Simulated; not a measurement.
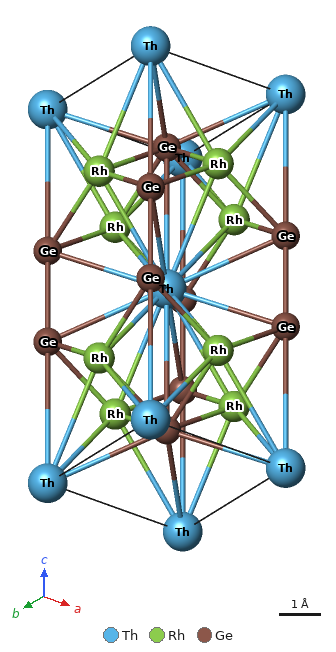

This is a crystal of ThGe₂Rh₂ (built on the ThCr2Si2 type). A ball-and-stick model of the conventional cell (2 times the calculation's cell), seen from a free direction. Lengths and directions refer to the drawn axes.

Theory: DFT PBE, scalar-relativistic, plane waves, PAW. (plane-wave cutoff 420 eV; k-point mesh 10 × 10 × 10; occupations gaussian; smearing width 0.05 eV; no spin polarisation)

Now this is done to it. The cell is strained by +2.0 % along a and none across it (volume +2.1 %), the atoms keeping their fractional coordinates. No relaxation follows.

> What is the effect?

Near-neighbour distances before and after: Ge–Rh 2.489 → 2.489 to 2.525 Å, Ge–Th 3.225 → 3.253 Å, Rh–Th 3.350 → 3.351 to 3.378 Å. The space group (tolerance 0.01 Å) goes from I4/mmm (No. 139) to Immm (No. 71). The energy rises by 5.4 meV per atom. Pressure: 0.1 GPa before, −2.9 GPa after. The principal stresses (compression positive) are −1.9 GPa along b, −2.2 GPa along c, −4.6 GPa along a. The largest forces, 0.14 eV/Å, act on 2 Ge atoms of the calculation's cell. It is metallic before and after.

Drawn alike, the variant:

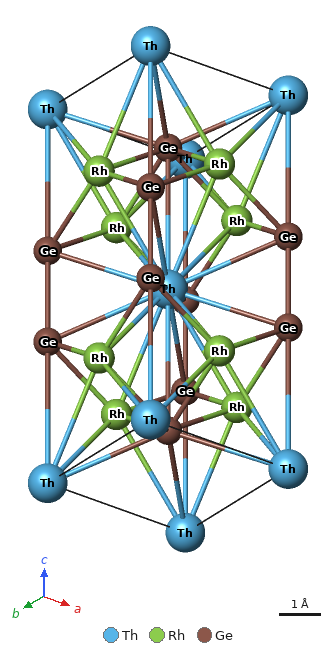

Wall-clock times with 5 atoms in the input: PBE single point, 12 s; PBE fixed-volume relaxation, 27 s. They ran on 4 threads of Arm Neoverse V1. Launch command: `dft run input.yaml --threads 4 --pin off --max-ram 8192MiB --backend cpu --events-out ev --progress --plain --runs-dir out`. The times give a sense of scale, and aren't a controlled comparison. The hosts were shared, and the program was a development build.
